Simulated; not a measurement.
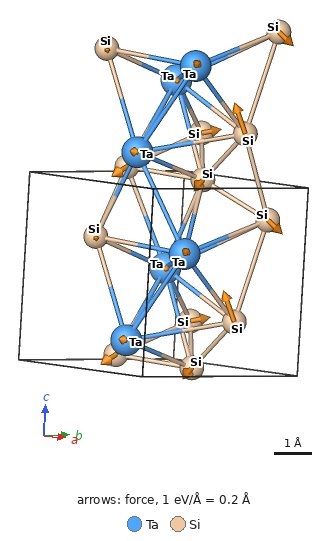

Starting geometry of an amorphous cell of composition TaSi$_{2}$ (coarse preliminary run) with the computed forces as orange arrows. A ball-and-stick model of the cell of the calculation, repeated 1 × 1 × 2 with one cell outlined, seen from a free direction.

Case: atoms packed at random at 1.08 times the crystal's volume.

These are results of an electronic-structure code, DFT PBE, scalar-relativistic, plane waves, PAW, not measurements. Settings: plane-wave cutoff 420 eV; k-point mesh 3 × 3 × 3; occupations gaussian; smearing width 0.1 eV; no spin polarisation; cell and atoms relaxed; force threshold 0.04 eV/Å; at most 70 steps.

Question: Is this structure relaxed? If not, where do the atoms go?

Answer: It isn't relaxed: the largest force vector, on a Si atom, is 4.61 eV/Å. The final displacements follow the starting forces only in part (cosine between the two patterns 0.63). The atom that moves furthest relative to the cell is a Si atom (0.67 Å along [−1 2 3]). By element the largest moves are Si 0.67 Å, Ta 0.44 Å. The volume changes by −3.5 %, with a 5.221 → 5.239 Å (+0.3 %), b 5.280 → 5.120 Å (−3.0 %), c 5.210 → 5.170 Å (−0.8 %), α 93.5° → 94.8°, β 84.8° → 86.9°, γ 86.9° → 85.8°. Among the contacts that change: Si–Si 2.743 → 3.645 Å, Si–Si 3.453 → 2.662 Å, Si–Si 3.094 → 3.771 Å, Si–Si 2.598 → 3.229 Å. Bond angles that change, for instance: Ta–Si–Ta 139.2° → 110.7°, Ta–Si–Si 157.6° → 131.2°, Ta–Si–Ta 96.1° → 119.4°. The energy falls by 3.427 eV per cell of the calculation in 8 accepted moves (9 points after the start). Largest force component: 4.3 eV/Å at the start, 0.039 eV/Å at the end. The pressure goes from −1.76 to 0.01 GPa. The SCF was repeated once at an unchanged geometry on a basis and grid sized afresh for the cell, which shifted the energy by 0.7 meV per cell of the calculation at most.

Limits of the set-up: the k-point mesh may be coarse for a cell with partly filled bands; the periodic images lie only 5.2 Å apart, so the values are limited by the cell's size.

Cost: the PBE cell relaxation behind this (9 atoms in its input) needed 90 s of wall time on 2 threads of Intel Xeon at 2.5 GHz (Skylake/Cascade Lake), with a peak memory of 0.43 GiB. Command: `dft run input.yaml --threads 2 --pin off --max-ram 5120MiB --backend cpu --events-out ev --progress --plain --runs-dir out`. The host was shared, so the time is rough. The program was a development build.
